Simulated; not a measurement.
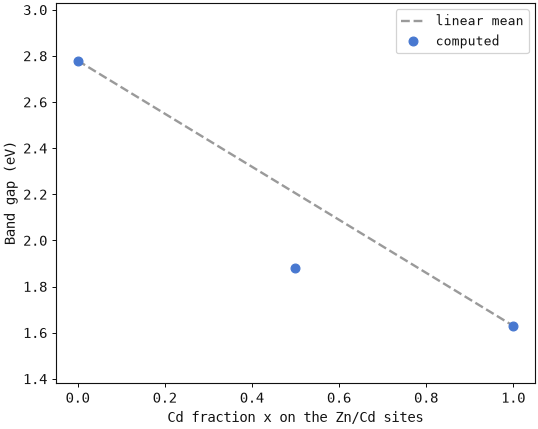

Band gap against composition for ordered alloys between ZnS (x = 0) and CdS (x = 1) on the wurtzite lattice, each cell relaxed with r2SCAN. Gaps are the smallest over the k points computed, and direct or indirect in the zone of each ordered cell. Method: r2SCAN, built-in PAW set, no spin polarisation, no spin-orbit coupling.

Question: How large is the bowing?

Answer: With b = (linear mean − gap)/[x(1 − x)], the cells give 1.3 eV for ZnCdS2 (P3m1).

| cell | x | atoms | space group | volume (Å³/atom) | gap (eV) | kind |
| --- | --- | --- | --- | --- | --- | --- |
| ZnS | 0.00 | 4 | P6_3mc | 19.58 | 2.78 | direct |
| ZnCdS2 | 0.50 | 4 | P3m1 | 22.38 | 1.88 | direct |
| CdS | 1.00 | 4 | P6_3mc | 25.41 | 1.63 | direct |

The end compounds differ by 9.1 % in lattice parameter (cube root of the volume). Small ordered cells aren't random alloys; their gaps depend on the ordering. The PAW data sets were made with another functional. LDA, GGA and most meta-GGA functionals understate gaps. The usual form of ZnS is zincblende, though both occur. ZnCdS2: the cell was built by a generator and needn't be a form met in nature.

Cost: 3 timed runs behind this (r2SCAN single point; inputs of 4 atoms) needed 6.9 to 19 s of wall time each, on 2 to 4 threads of various Intel Xeon processors. Launch command of the longest: `dft run input.yaml --threads 4 --pin off --max-ram 4608MiB --backend cpu --events-out ev --progress --plain --runs-dir out`. The hosts were shared with other jobs. The program was a development build.
